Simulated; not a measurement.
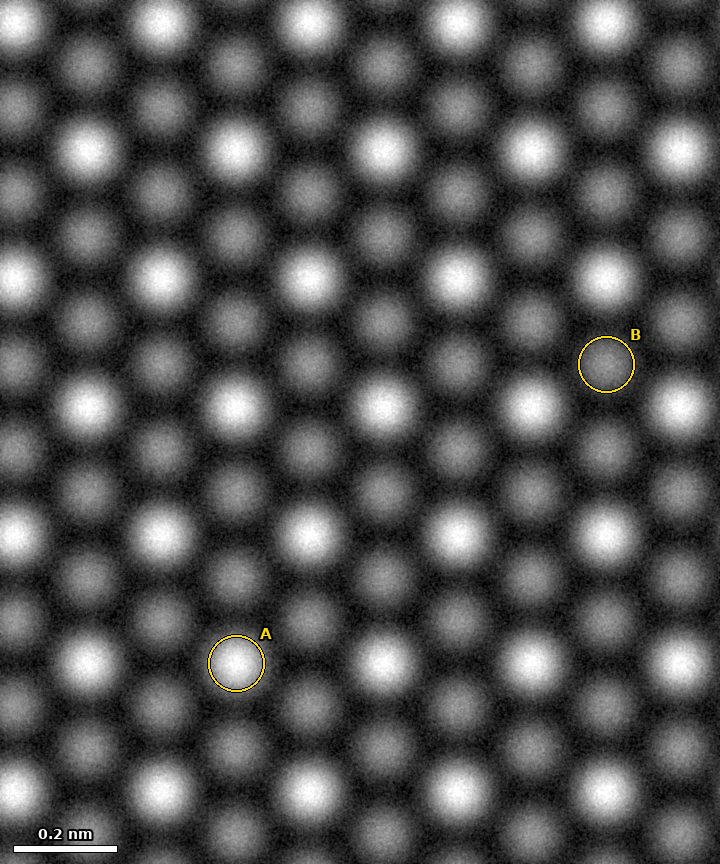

Integrated-DPC-like image of Al₂Cu (P6_3/mmc, No. 194) along [001]. Simulated as the projected potential of neutral atoms (B = 0.5 Å²) blurred by a 0.91 Å probe, the thin-sample limit of integrated differential phase contrast. The display is stretched by a gamma of 0.8; percentages refer to the linear signal. Shot noise was added. Structure: coordinates from a relaxation with the program, DFT PBE, scalar-relativistic, plane waves, PAW; the starting structure was generated, so it need not be a known form of this composition.

```
Al Cu
1.0
     2.87889    0.00000    0.00000
    -1.43945    2.49319    0.00000
     0.00000    0.00000   12.36591
Al Cu
4 2
Direct
  0.33333 0.66667 0.40801
  0.66667 0.33333 0.90801
  0.33333 0.66667 0.09199
  0.66667 0.33333 0.59199
  0.00000 0.00000 0.25000
  0.00000 0.00000 0.75000
```

### What lies under each ring?

A: Cu (2 Cu per 12.37 Å along the beam; the brightest kind). B: Al (2 Al per 12.37 Å along the beam; about 50 % of the brightest peak). Brightness is counted from the darkest point of the image.

Time and hardware: the PBE cell relaxation behind this (6 atoms in its input) needed 55 s (wall time) on one thread (processor not recorded). The program was a development build.
